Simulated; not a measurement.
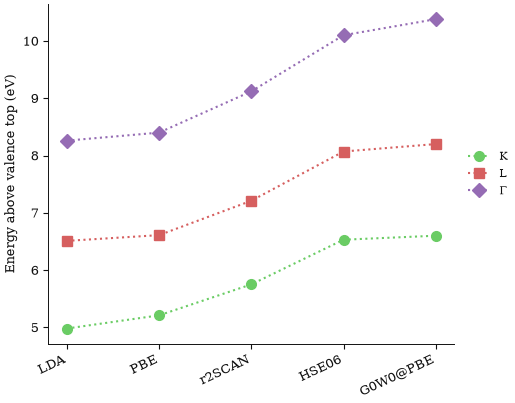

Lowest conduction level at each named k point, counted from the valence-band top at Γ, by several methods on one cell of wurtzite BN, space group P6_3mc, 4 atoms in the cell, relaxed with r2SCAN; a = 2.544 Å, c = 4.208 Å (hexagonal axes). All runs are without spin-orbit coupling and carry no moments. The cell is at 5 GPa in PBE.

| method | program | K (eV) | L (eV) | Γ (eV) |
| --- | --- | --- | --- | --- |
| LDA | unnamed code | 4.98 | 6.51 | 8.26 |
| PBE | unnamed code | 5.21 | 6.61 | 8.40 |
| r2SCAN | unnamed code | 5.75 | 7.21 | 9.12 |
| HSE06 | unnamed code | 6.53 | 8.07 | 10.10 |
| G0W0@PBE | unnamed code | 6.60 | 8.20 | 10.38 |

> What does G0W0@r2SCAN give? It was run as: r2SCAN, built-in PAW set, 6×6×4 k mesh, 500 eV cutoff, fixed occupations, G0W0 with empty bands 88, screening cutoff 140 eV and frequency treatment contour deformation.

It starts from r2SCAN, whose row gives 5.75 eV at K. G0W0@r2SCAN gives 6.87 eV at K, 8.48 eV at L and 10.65 eV at Γ, which is +1.12 eV from r2SCAN at K.

> Does G0W0@r2SCAN shift these levels rigidly from r2SCAN?

The shifts are +1.12 eV at K, +1.27 eV at L and +1.53 eV at Γ, and at points that aren't plotted +1.21 eV (M) and +1.44 eV (H): over the named points that both runs hold, a spread of 0.41 eV on a mean of 1.31 eV, so one shift describes them only roughly.

> How do the methods rank at K?

From low to high: LDA 4.98, PBE 5.21, r2SCAN 5.75, HSE06 6.53, G0W0@PBE 6.60, G0W0@r2SCAN 6.87 eV. Too close to rank are HSE06 against G0W0@PBE (different meshes).

Settings. LDA: built-in PAW set, 12×12×6 k mesh, 420 eV cutoff, fixed occupations. PBE: built-in PAW set, 12×12×6 k mesh, 420 eV cutoff, Fermi-Dirac smearing of 0.02 eV. r2SCAN: built-in PAW set, 12×12×6 k mesh, 500 eV cutoff, fixed occupations. HSE06: built-in PAW set, 9×9×4 k mesh, 420 eV cutoff, fixed occupations. G0W0@PBE: PBE, built-in PAW set, 6×6×4 k mesh, 420 eV cutoff, fixed occupations, G0W0 with empty bands 70, screening cutoff 120 eV and frequency treatment contour deformation.

These are six of the 11 methods that were run on this cell. The usual form of BN is layered hexagonal. LDA, r2SCAN, HSE06 and G0W0@r2SCAN: the PAW data sets were made with another functional. LDA, GGA and most meta-GGA functionals understate gaps. G0W0@PBE and G0W0@r2SCAN: the k mesh is coarse, so the values aren't converged. The GW runs differ in bands or cutoffs. The GW values are at finite bands, cutoffs and mesh, short of the basis limit.

Time and hardware: 6 timed runs behind this (inputs of 4 atoms) took 1 s to 2.3 min of wall time each (median 8.7 s), on 2 to 4 threads of various AMD EPYC, Arm Neoverse and Intel Xeon processors. Among them: LDA single point, 1 s on 4 threads; PBE single point, 4.5 s on 4 threads; r2SCAN single point, 6.6 s on 4 threads; HSE06 single point, 2.3 min on 4 threads. Launch command of the longest: `dft run input.yaml --threads 4 --pin off --max-ram 4608MiB --backend cpu --events-out ev --progress --plain --runs-dir out`. This isn't a like-for-like benchmark. The hosts were shared with other jobs. The program was a development build.
